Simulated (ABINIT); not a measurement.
# TiSi2 (P6/mmm) in ABINIT: single point with PBEsol

Aim: the single point of TiSi2 with PBEsol.

Everything below comes from runs of ABINIT 10.8.3 (patched build). Logs are shortened: lines on timing, memory, paths and dates and some standing lists are left out, and cuts for length are marked. The log counts tension as positive stress, the text compression.

### Step 1. Starting point

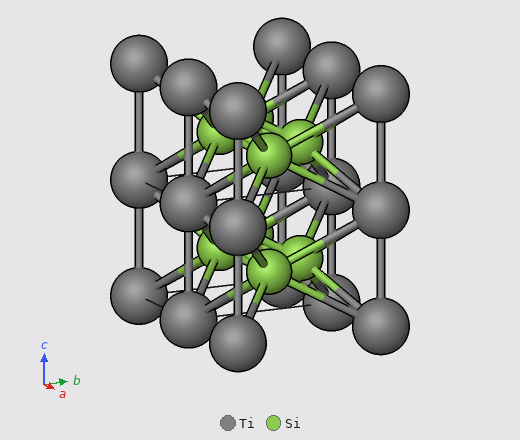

The structure, seen slightly off an axis (titanium grey, silicon green).

The cell was built by a generator and needn't be a form met in nature.

### Step 2. Single point, PBEsol

File run.abi:

```
# Pseudopotentials
pp_dirpath "./"
pseudos "Ti.upf, Si.upf"

# Structure
acell 8.2668714938 8.2668725209 4.8396075024
rprim
     1.0000000000     0.0000000000     0.0000000000
    -0.4999999379     0.8660254396     0.0000000000
     0.0000000000     0.0000000000     1.0000000000
ntypat 2
znucl 22 14
natom 3
typat 1 2 2
xred
     0.0000000000     0.0000000000     0.0000000000
     0.3333300000     0.6666700000     0.5000000000
     0.6666700000     0.3333300000     0.5000000000

# Plane-wave basis
ecut 42.0

# k points
kptopt 1
ngkpt 5 5 8
nshiftk 1
shiftk 0.0 0.0 0.0

# Exchange and correlation
ixc -116133

# Bands and occupations
nband 14
occopt 3
tsmear 0.05 eV

# SCF cycle
nstep 100
tolvrs 1.0e-10

# Output
iomode 3
prtwf 0
prtden 0
prteig 0
prtebands 0
enunit 2
```

Potentials or basis: PseudoDojo NC SR PBEsol v0.4.1 standard.

Run with:

```bash
> abinit run.abi > log 2>&1
```

run.abo:

```text
.Version 10.8.3 of ABINIT
 Symmetries : space group Cm m m (# 65); Bravais oC (1-face-center ortho.)
================================================================================
 Values of the parameters that define the memory need of the present run
     intxc =       0    ionmov =       0      iscf =       7    lmnmax =       6
     lnmax =       6     mgfft =      50  mpssoang =       3    mqgrid =    3001
     natom =       3  nloc_mem =       1    nspden =       1   nspinor =       1
    nsppol =       1      nsym =       8    n1xccc =    2501    ntypat =       2
    occopt =       3   xclevel =       2
       mpw =        3752          nfft =       75000          nkpt =          45
================================================================================
================================================================================

--------------------------------------------------------------------------------
------------- Echo of variables that govern the present computation ------------
--------------------------------------------------------------------------------
 -outvars: echo values of preprocessed input variables --------
            acell      8.2668720072E+00  8.2668720072E+00  4.8396075024E+00 Bohr
              amu      4.78800000E+01  2.80855000E+01
             ecut      4.20000000E+01 Hartree
           enunit           2
              ixc     -116133
         kptrlatt        5    0    0      0    5    0      0    0    8
          kptrlen      3.87168600E+01
            natom           3
            nband          14
            ngfft          50      50      30
             nkpt          45
            nstep         100
             nsym           8
           ntypat           2
           occopt           3
           prtden           0
        prtebands           0
           prteig           0
            prtwf           0
            rprim      1.0000000000E+00  1.0756906938E-07  0.0000000000E+00
                      -5.0000003107E-01  8.6602538584E-01  0.0000000000E+00
                       0.0000000000E+00  0.0000000000E+00  1.0000000000E+00
          spgroup          65
           tolvrs      1.00000000E-10
           tsmear      1.83746611E-03 Hartree
            typat      1  2  2
           xangst      0.0000000000E+00  0.0000000000E+00  0.0000000000E+00
                      -2.1963826706E-05  2.5257124698E+00  1.2805049991E+00
                       2.1873419622E+00  1.2628375274E+00  1.2805049991E+00
            xcart      0.0000000000E+00  0.0000000000E+00  0.0000000000E+00
                      -4.1505617152E-05  4.7729048407E+00  2.4198037512E+00
                       4.1334772523E+00  2.3864170684E+00  2.4198037512E+00
             xred      0.0000000000E+00  0.0000000000E+00  0.0000000000E+00
                       3.3333000000E-01  6.6667000000E-01  5.0000000000E-01
                       6.6667000000E-01  3.3333000000E-01  5.0000000000E-01
[... 119 lines left out ...]
    2      -0.000043492348      0.000043492348      0.000000000000
    3       0.000043492348     -0.000043492348      0.000000000000

 cartesian coordinates (angstrom) at end:
    1      0.00000000000000     0.00000000000000     0.00000000000000
    2     -0.00002196382671     2.52571246977607     1.28050499912392
    3      2.18734196224032     1.26283752743075     1.28050499912392

 cartesian forces (hartree/bohr) at end:
    1     -0.00000000000000    -0.00000000000000    -0.00000000000000
    2      0.00000526104073    -0.00000303746278    -0.00000000000000
    3     -0.00000526104073     0.00000303746278    -0.00000000000000
 frms,max,avg= 2.8637477E-06 5.2610407E-06   0.000E+00  0.000E+00  0.000E+00 h/b

 cartesian forces (eV/Angstrom) at end:
    1     -0.00000000000000    -0.00000000000000    -0.00000000000000
    2      0.00027053359162    -0.00015619261608    -0.00000000000000
    3     -0.00027053359162     0.00015619261608    -0.00000000000000
 frms,max,avg= 1.4725983E-04 2.7053359E-04   0.000E+00  0.000E+00  0.000E+00 e/A
 length scales=  8.266872007214  8.266872007214  4.839607502400 bohr
              =  4.374640268702  4.374640268702  2.561009998248 angstroms
 Fermi (or HOMO) energy (hartree) =   0.36977   Average Vxc (hartree)=  -0.42893
 Eigenvalues (hartree) for nkpt=  45  k points:
 kpt#   1, nband= 14, wtk=  0.00500, kpt=  0.0000  0.0000  0.0000 (reduced coord)
  -1.70701   -0.84085   -0.84085   -0.81658   -0.11594    0.17581    0.17582    0.18202
   0.30803    0.33264    0.33265    0.47415    0.47449    0.49319
      occupation numbers for kpt#   1
   2.00000    2.00000    2.00000    2.00000    2.00000    2.00000    2.00000    2.00000
   2.00000    2.00000    2.00000    0.00000    0.00000    0.00000
 prteigrs : prtvol=0 or 1, do not print more k-points.

 Fermi (or HOMO) energy (eV) =  10.06198   Average Vxc (eV)= -11.67173
 Eigenvalues (   eV  ) for nkpt=  45  k points:
 kpt#   1, nband= 14, wtk=  0.00500, kpt=  0.0000  0.0000  0.0000 (reduced coord)
 -46.45013  -22.88067  -22.88066  -22.22032   -3.15485    4.78406    4.78427    4.95297
   8.38188    9.05160    9.05190   12.90214   12.91149   13.42029
 prteigrs : prtvol=0 or 1, do not print more k-points.

--- !EnergyTerms
iteration_state     : {dtset: 1, }
comment             : Components of total free energy in Hartree
kinetic             :  2.68846793022853E+01
hartree             :  1.67839131110598E+01
xc                  : -1.18696894981604E+01
Ewald energy        : -4.83127155021839E+01
psp_core            :  2.12954256806616E+00
local_psp           : -5.49854388130348E+01
non_local_psp       :  1.56516836012242E+00
internal            : -6.78045404718454E+01
'-kT*entropy'       : -4.42827336719758E-04
total_energy        : -6.78049832991821E+01
total_energy_eV     : -1.84506758995634E+03
band_energy         : -6.09021846421463E+00
...

 Cartesian components of stress tensor (hartree/bohr^3)
  sigma(1 1)=  1.27258550E-04  sigma(3 2)=  0.00000000E+00
  sigma(2 2)=  1.27243401E-04  sigma(3 1)=  0.00000000E+00
  sigma(3 3)=  1.59034435E-04  sigma(2 1)= -1.31194426E-08

-Cartesian components of stress tensor (GPa)         [Pressure= -4.0556E+00 GPa]
- sigma(1 1)=  3.74407579E+00  sigma(3 2)=  0.00000000E+00
- sigma(2 2)=  3.74363009E+00  sigma(3 1)=  0.00000000E+00
- sigma(3 3)=  4.67895462E+00  sigma(2 1)= -3.85987327E-04

== END DATASET(S) ==============================================================
================================================================================

 -outvars: echo values of variables after computation  --------
            acell      8.2668720072E+00  8.2668720072E+00  4.8396075024E+00 Bohr
           etotal     -6.7804983299E+01
            fcart     -0.0000000000E+00 -0.0000000000E+00 -0.0000000000E+00
                       5.2610407305E-06 -3.0374627789E-06 -0.0000000000E+00
                      -5.2610407305E-06  3.0374627789E-06 -0.0000000000E+00
            rprim      1.0000000000E+00  1.0756906938E-07  0.0000000000E+00
                      -5.0000003107E-01  8.6602538584E-01  0.0000000000E+00
                       0.0000000000E+00  0.0000000000E+00  1.0000000000E+00
           strten      1.2725854960E-04  1.2724340057E-04  1.5903443506E-04
                       0.0000000000E+00  0.0000000000E+00 -1.3119442579E-08
           xangst      0.0000000000E+00  0.0000000000E+00  0.0000000000E+00
                      -2.1963826706E-05  2.5257124698E+00  1.2805049991E+00
                       2.1873419622E+00  1.2628375274E+00  1.2805049991E+00
             xred      0.0000000000E+00  0.0000000000E+00  0.0000000000E+00
                       3.3333000000E-01  6.6667000000E-01  5.0000000000E-01
                       6.6667000000E-01  3.3333000000E-01  5.0000000000E-01
 Calculation completed.
```

It took 93 s on 1 thread of Arm Neoverse V2, shared host; peak memory 0.11 GiB.

Results:

- Free energy: -1845.0676 eV
- Pressure: -4.1 GPa
- Band gap on the k mesh: none (metal or under the smearing width)
- Valence electrons inside the program's atomic spheres: Ti 9.61; Si 1.74
